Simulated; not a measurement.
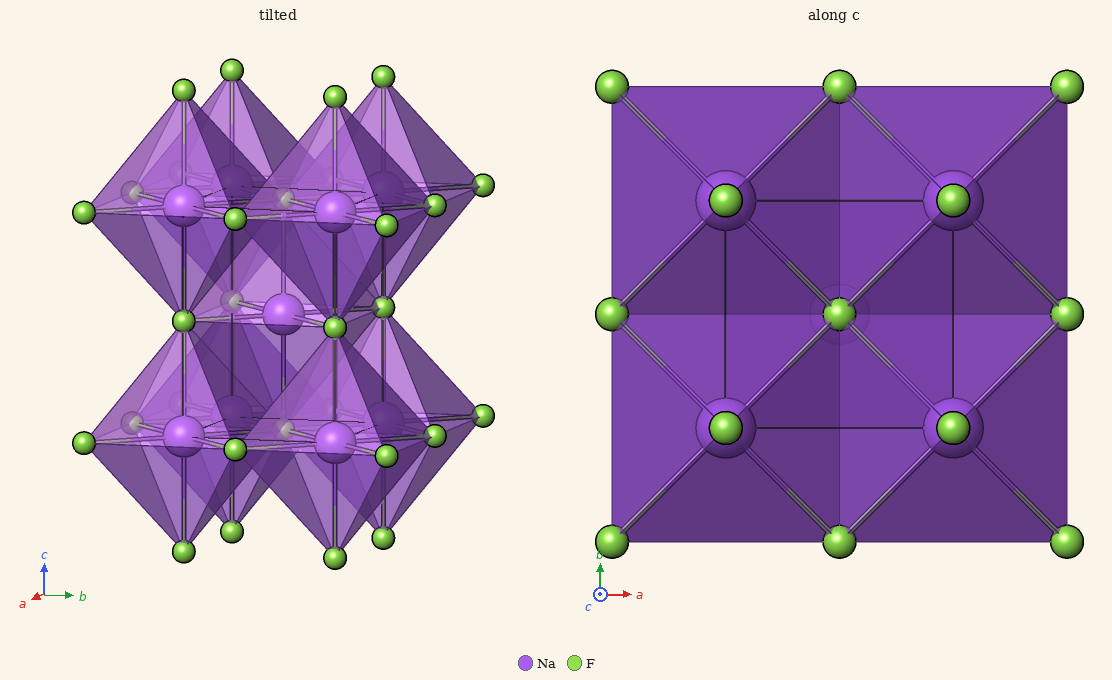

Structure drawing (polyhedral), viewed slightly off an axis and along the c axis. The lines enclose the conventional unit cell; boundary atoms appear with their images. Some neighbours outside the box are added.

NaF, space group I4/mmm (No. 139), a = 3.137 Å, b = 3.137 Å, c = 4.594 Å, α = 90.00°, β = 90.00°, γ = 90.00°. The model was built from a structure type filled with these elements by a generator (whether the compound takes this form wasn't checked). The cell was then strained or its atoms displaced on purpose. It went into a calculation with the program.

This one geometry was computed with an electronic-structure code (DFT, plane waves, PAW) at three levels of theory: PBE, r2SCAN and HSE06. It was relaxed with r2SCAN and then strained.

Which level gives the highest pressure at this volume, and what does that say about its equilibrium volume?

Answer. Highest: PBE (8.8 GPa), which points to the largest equilibrium volume. Lowest, with the smallest volume: r2SCAN (4.7 GPa). Levels within 0.5 GPa of each other can't be told apart.

How does the band gap change with the level of theory?

Answer. PBE: a gap of 6.86 eV, direct; r2SCAN: a gap of 7.70 eV, direct; HSE06: a gap of 9.08 eV, direct.

Collect the results in a table.

Answer.
| level | cutoff (eV) | k-mesh of the run's cell | gap (eV) | pressure (GPa) |
| --- | --- | --- | --- | --- |
| PBE | 420 | 10×10×10 | 6.86 | 8.8 |
| r2SCAN | 500 | 10×10×10 | 7.70 | 4.7 |
| HSE06 | 420 | 6×6×6 | 9.08 | 6.3 |

Gaps are taken on the k-mesh, the band path or extra points of each run.

Wall times with 2 atoms in the input: PBE single point, 1.4 s; r2SCAN single point, 2.7 s; HSE06 single point, 18 s. They ran on 4 threads of Arm Neoverse N1. Launch command: `dft run input.yaml --threads 4 --pin off --max-ram 3686MiB --backend cpu --events-out ev --progress --plain --runs-dir out`. The times give a sense of scale, and aren't a controlled comparison. The hosts were shared with other jobs. The program was a development build.
